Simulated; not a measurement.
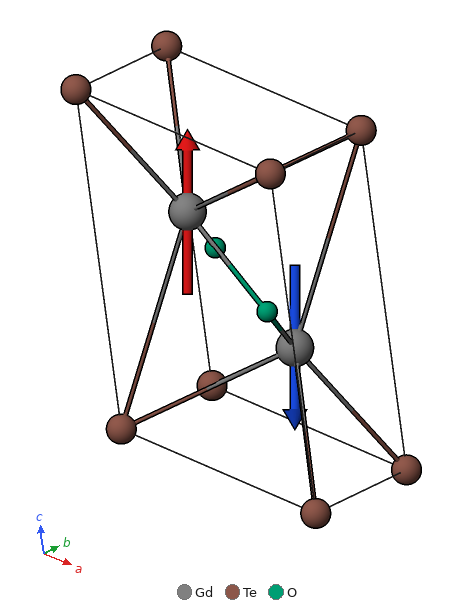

This ball-and-stick model is shown slightly off an axis. The edges of the cell (the run's own, in a reduced setting) are marked. Arrows are the site magnetic moments above 0.25 μB (those induced on non-metal atoms are left out); longer means larger, and red and blue are up and down (without spin-orbit coupling the axis itself is arbitrary).

This is the state reached for Gd2TeO2. All computed values are from DFT r2SCAN, scalar-relativistic, plane waves, PAW. Settings: plane waves up to 500 eV, k-points about 0.28 Å⁻¹ apart, Gaussian smearing of 0.05 eV, collinear spins.

What is the magnetic arrangement?

Answer. Antiferromagnetic (within this cell). Site moments: 1 Gd +6.8 μB and 1 Gd −6.8 μB. The net spin moment of the whole cell is 0.0 μB.

Origin of the cell: a structure type known for this compound. It was relaxed at fixed volume with DFT r2SCAN, scalar-relativistic, plane waves, PAW.

Timing: the r2SCAN fixed-volume relaxation behind this (5 atoms in its input) took 2.7 min on 4 threads of Arm Neoverse V2, with a peak memory of 1 GiB. The host was shared with other jobs. The program was a development build.
